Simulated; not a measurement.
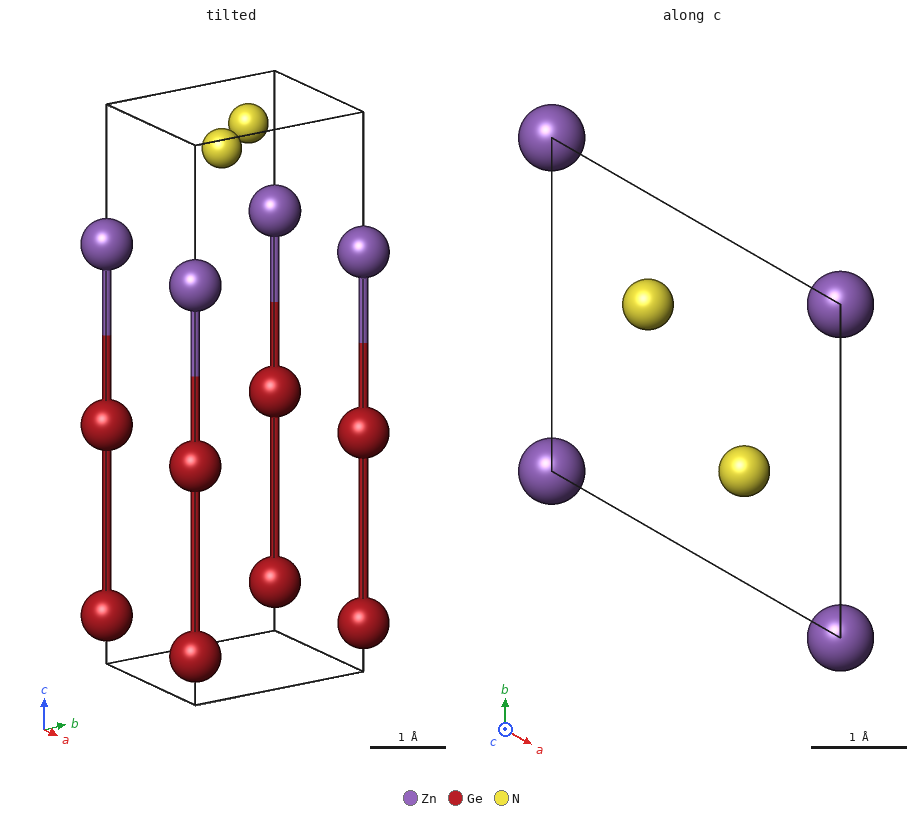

Ball-and-stick drawing of the structure, looking slightly off an axis and along the c axis. Atoms at the boundary of the conventional unit cell (the box) are drawn once for each face, edge or corner they touch. Cell: a = 3.51 Å, b = 3.51 Å, c = 7.64 Å, α = 90.00°, β = 90.00°, γ = 120.00°.

The structure comes from a random cell made by a generator, so it need not be a real form of the compound. Earlier steps of the study may have refined or changed the cell and positions. It went into a calculation with the program.

> Caption:

The material is ZnGe₂N₂. It belongs to space group P6mm (No. 183) and has a primitive hexagonal lattice. One cell contains 1 Zn, 2 Ge, 2 N, 5 atoms in all. Counting atoms within bonding range gives coordination numbers of Zn 2, Ge 2 to 8 (mean 5.0) and N 3.

Method used: DFT PBE, scalar-relativistic, plane waves, PAW. It ran with 420 eV cutoff, a 12×12×6 k-point grid, Gaussian smearing of 0.1 eV, no spin polarisation.

> Is it conducting or gapped at this level?

No gap: in this calculation bands cross the Fermi level.

> What net charge does each kind of atom have (Bader)?

Zn +0.66 e; Ge -0.13 to +1.01 e; N -0.77 e.

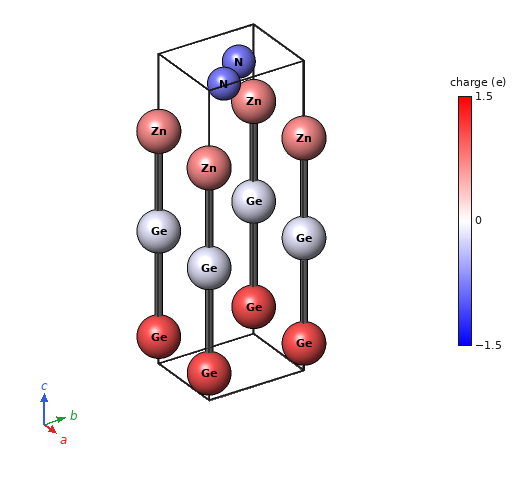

The atoms coloured by those charges. The run's cell of 5 atoms is drawn.

> Is this the relaxed geometry?

Yes. All forces vanish to within 0.01 eV/Å. The pressure is 0.0 GPa, close to zero.

The PBE single point behind this (5 atoms in its input) took 1.8 min (wall time) on one thread of Arm Neoverse V2, with a peak memory of 0.59 GiB. Launch command: `dft run input.yaml --threads 1 --pin off --max-ram 2048MiB --backend cpu --events-out ev --progress --plain --runs-dir out`. The host was shared, so the time is rough. The program was a development build.
